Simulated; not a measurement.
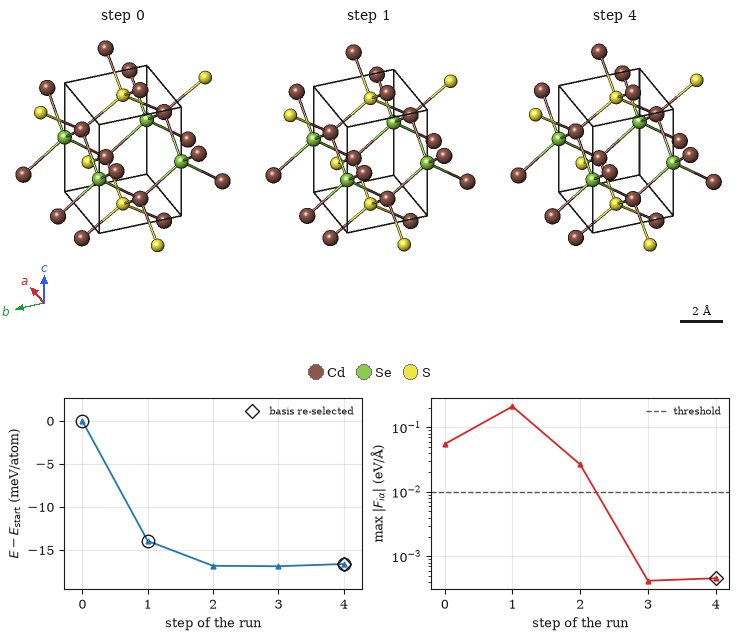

Frames of a relaxation of crystalline Cd2SeS (built on the Zn2SeS-115 type type), marked on the history of the run. Style: ball-and-stick. Shown: the cell of the calculation, from a free direction.

Level of theory: DFT, PBEsol, plane waves, PAW.

Input
```yaml
crystal:
  lattice:
    - [4.29724892, 0.0, 0.0]
    - [0.0, 4.29724892, 0.0]
    - [0.0, 0.0, 6.07013579]
  atoms:
    - { symbol: Cd, position: [0.5, 0.0, 0.76306363] }
    - { symbol: Cd, position: [0.0, 0.5, 0.23693637] }
    - { symbol: Se, position: [0.0, 0.0, 0.5] }
    - { symbol: S, position: [0.5, 0.5, 0.0] }
kpoints:
  mp_grid: { grid: [6, 6, 4] }
hamiltonian:
  xc: pbesol
scf:
  occupations: { method: fermi_dirac, width: 0.03 }
relax:
  f_tol: 0.01
  cell: {}
  max_steps: 120
```

Command:
```bash
dft run input.yaml --threads 2 --pin off --max-ram 2211MiB --backend cpu --events-out ev --progress --plain --runs-dir out
```

Q: Describe the path.

A: The largest moves relative to the cell, 0.005 Å, are those of Cd1 and Cd2. Cd2 goes along +c. Se and S stay in place. The volume changes by −5.9 %, with a = b 4.297 → 4.211 Å (−2.0 %), c 6.070 → 5.947 Å (−2.0 %). Among the contacts that change: Cd1–Se3 2.677 → 2.620 Å, Cd1–S4 2.586 → 2.536 Å. The space group stays P-4m2 (No. 115). After 3 accepted moves (4 points after the start) the energy has fallen by 16.6 meV per atom. Largest force component: 0.055 eV/Å at the start, 0.00046 eV/Å at the end. The pressure goes from −3.01 to −0.01 GPa. At 1 point the geometry stayed and the basis and grid were re-selected for the new cell (energy shift of 0.3 meV per atom at most each time). The run took 65 s on 2 threads of Intel(R) Xeon(R) Processor @ 2.50GHz (Skylake/Cascade Lake), with other jobs on the host, peak memory 0.45 GiB. Energy changes below include the shifts from bases selected anew. From step 0 to 1: Cd atoms move most (0.03 Å), volume −7.7 %, energy −13.9 meV per atom. From step 1 to 4: Cd atoms move most (0.02 Å), volume +2.0 %, energy −2.7 meV per atom.

```json
{"step": "0", "E − E(0), meV/atom": "0.00", "largest force component, eV/Å": "0.0551", "pressure, GPa": "-3.01", "volume, Å³/atom": "28.023", "note": ""}
{"step": "1", "E − E(0), meV/atom": "-13.93", "largest force component, eV/Å": "0.2114", "pressure, GPa": "1.18", "volume, Å³/atom": "25.856", "note": ""}
{"step": "2", "E − E(0), meV/atom": "-16.82", "largest force component, eV/Å": "0.0266", "pressure, GPa": "-0.12", "volume, Å³/atom": "26.411", "note": ""}
{"step": "3", "E − E(0), meV/atom": "-16.87", "largest force component, eV/Å": "0.0004", "pressure, GPa": "-0.01", "volume, Å³/atom": "26.361", "note": ""}
{"step": "4", "E − E(0), meV/atom": "-16.61", "largest force component, eV/Å": "0.0005", "pressure, GPa": "-0.01", "volume, Å³/atom": "26.361", "note": "same geometry, new basis"}
```
